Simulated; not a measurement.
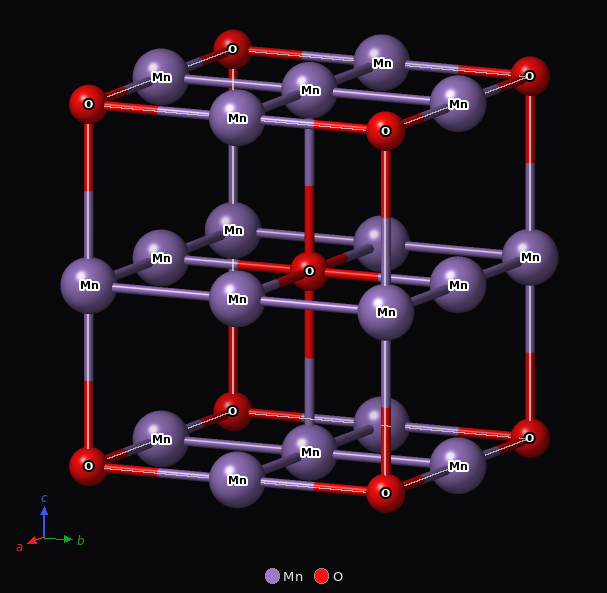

This ball-and-stick model is shown slightly off an axis. The lines enclose the conventional unit cell; boundary atoms appear with their images. Cell: a = 4.44 Å, b = 4.44 Å, c = 4.95 Å, α = 90.00°, β = 90.00°, γ = 90.00°.

The structure comes from a structure type filled with these elements by a generator (whether the compound takes this form wasn't checked). Earlier steps of the study may have refined or changed the cell and positions. It was the input of a calculation with the program.

### Explain the picture.

The solid is Mn₃O. Space group I4/mmm (No. 139), lattice body-centred tetragonal. It has 8 atoms to the cell (6 Mn, 2 O). Numbers of contacts at bonding distance: Mn 4 to 6 (mean 4.7) and O 6. Some metal-metal contacts may not be counted.

Electronic-structure method: unnamed code, DFT PBE, scalar-relativistic, plane waves, PAW. Parameters: an energy cutoff of 420 eV, k-points about 0.14 Å⁻¹ apart, Gaussian smearing of 0.1 eV, collinear spins.

### Which atoms carry magnetic moments in this run, and how do they order?

The state reached is ferrimagnetic. Sizes: Mn 2.1 to 2.4 μB; net moment 3.1 μB in the run's cell of 4 atoms.

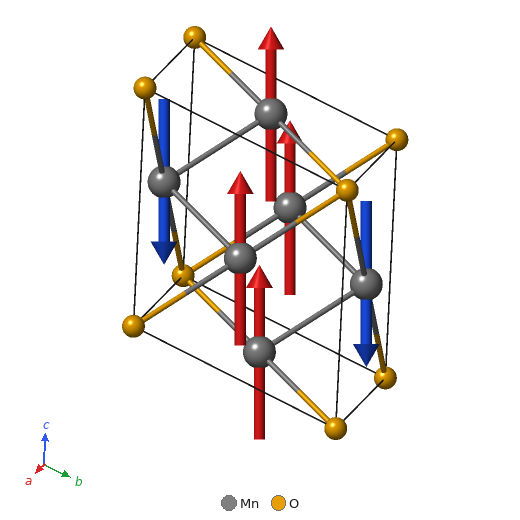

Site moments above 0.25 μB as arrows, small induced ones on non-metal atoms left out (red along the largest or up, blue against, purple across). The run's cell of 4 atoms is drawn, so axes and origin can differ from the first picture.

### Does it come out as a metal, or with a gap?

No gap: in this calculation bands cross the Fermi level.

### Give the Bader charge of each element.

Mn +0.24 to +0.44 e; O -1.13 e.

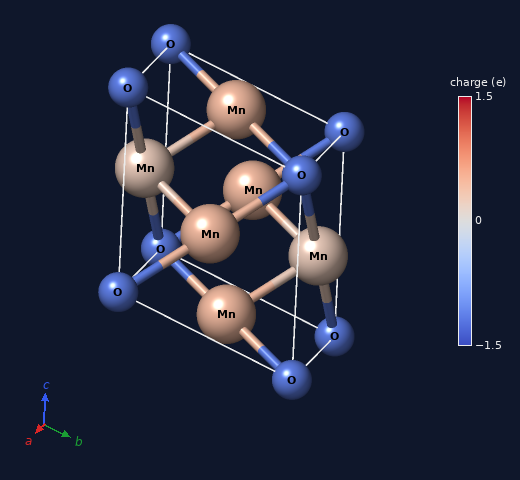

The atoms coloured by those charges. The run's cell of 4 atoms is drawn, so axes and origin can differ from the first picture.

### Is this the optimised geometry for these settings?

Yes. All forces vanish to within 0.01 eV/Å. The pressure is 0.0 GPa, close to zero.

Cost: the run behind this (4 atoms in its input, 2 SCF iterations) took 2.5 min (wall time) on one thread of Intel Xeon Platinum 8488C (Sapphire Rapids), with a peak memory of 0.87 GiB. The command was `dft run input.yaml --threads 1 --pin off --max-ram 2048MiB --backend cpu --events-out ev --progress --plain --runs-dir out`. The host was shared, and the program was a development build.
